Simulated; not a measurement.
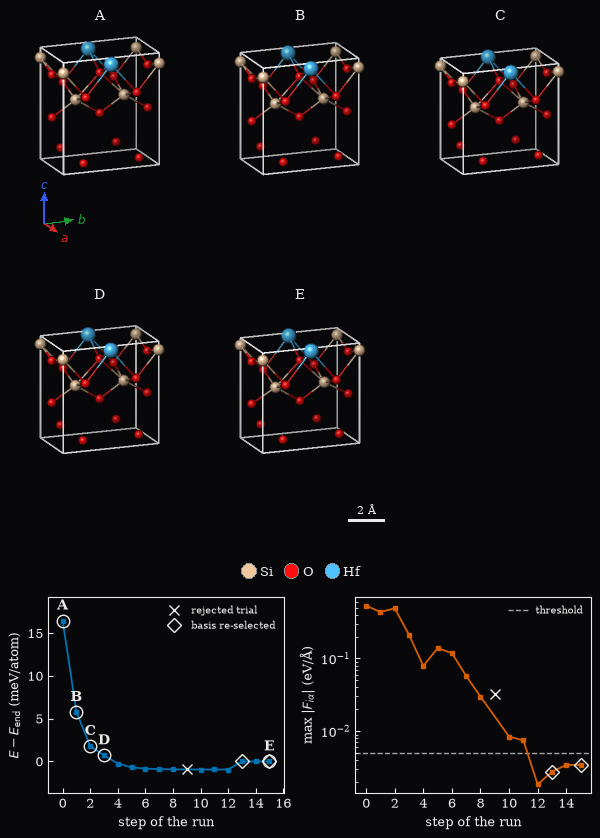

Frames of a relaxation of solid HfSi3O8 (built on the tetragonal host type), marked on the history of the run. The picture is a ball-and-stick view of the cell of the calculation, seen slightly off an axis.

These are results of DFT, r2SCAN, plane waves, PAW, not measurements. (plane-wave cutoff 500 eV; k-point mesh 6 × 4 × 4; occupations fermi dirac; smearing width 0.02 eV; no spin polarisation; cell and atoms relaxed; force threshold 0.005 eV/Å)

> What happens along the run?

An O atom moves most relative to the cell: 0.24 Å along −c. Largest moves by element: O 0.24 Å, Hf 0.16 Å, Si 0.12 Å. Cell: a 3.538 → 3.444 Å (−2.7 %), b 5.766 → 5.815 Å (+0.9 %), c 6.503 → 5.822 Å (−10.5 %). Volume −12.1 %. Near-neighbour distances that change, for instance: Hf–Hf 3.538 → 3.444 Å, O–Si 1.849 → 1.799 Å, O–Si 1.864 → 1.817 Å, O–Si 2.062 → 2.098 Å. Among the angles between lasting bonds that change: Si–O–Si 116.0° → 120.9°, O–Hf–O 124.7° → 120.1°, Hf–O–Hf 124.7° → 120.1°. The space group stays Pmm2 (No. 25). The energy falls by 16.5 meV per atom in 12 accepted moves (15 points after the start). The largest force component goes from 0.53 to 0.0034 eV/Å. The pressure goes from −6.57 to −0.01 GPa. The line search rejected the trial step at point 9 of the run, counted from 0. At 2 points the geometry stayed and the basis and grid were re-selected for the new cell (energy shift of 0.9 meV per atom at most each time). The run took 2.5 min on 1 × NVIDIA H100 80GB HBM3 with 2 threads of AMD EPYC 7R13 Processor (Zen 3), with other jobs on the host, peak memory 1.2 GiB. Energy changes below include the shifts from bases selected anew. From step 0 to 1: O atoms move most (0.09 Å), volume −6.0 %, energy −10.7 meV per atom. From step 1 to 2: O atoms move most (0.09 Å), volume −5.8 %, energy −4.0 meV per atom. From step 2 to 3: an O atom moves most (0.03 Å), volume +1.4 %, energy −1.1 meV per atom. From step 3 to 15: an O atom moves most (0.08 Å), volume −2.0 %, energy −0.7 meV per atom.

| step | E − E(0), meV/atom | largest force component, eV/Å | pressure, GPa | volume, Å³/atom | note |
| --- | --- | --- | --- | --- | --- |
| 0 | 0.00 | 0.5317 | -6.57 | 11.054 |  |
| 1 | -10.71 | 0.4346 | -2.37 | 10.386 |  |
| 2 | -14.67 | 0.4899 | 2.19 | 9.783 |  |
| 3 | -15.77 | 0.2109 | 0.93 | 9.918 |  |
| 4 | -16.72 | 0.0788 | 0.39 | 9.815 |  |
| 5 | -17.18 | 0.1388 | 0.22 | 9.694 |  |
| 6 | -17.31 | 0.1183 | 0.16 | 9.691 |  |
| 7 | -17.38 | 0.0576 | -0.16 | 9.724 |  |
| 8 | -17.41 | 0.0299 | 0.05 | 9.709 |  |
| 9 | -17.40 | 0.0324 | -0.13 | 9.722 | rejected |
| 10 | -17.42 | 0.0084 | 0.02 | 9.710 |  |
| 11 | -17.42 | 0.0075 | -0.01 | 9.713 |  |
| 12 | -17.42 | 0.0019 | 0.00 | 9.712 |  |
| 13 | -16.48 | 0.0028 | 0.06 | 9.712 | same geometry, new basis |
| 14 | -16.48 | 0.0034 | -0.01 | 9.718 |  |
| 15 | -16.48 | 0.0034 | -0.01 | 9.718 | same geometry, new basis |
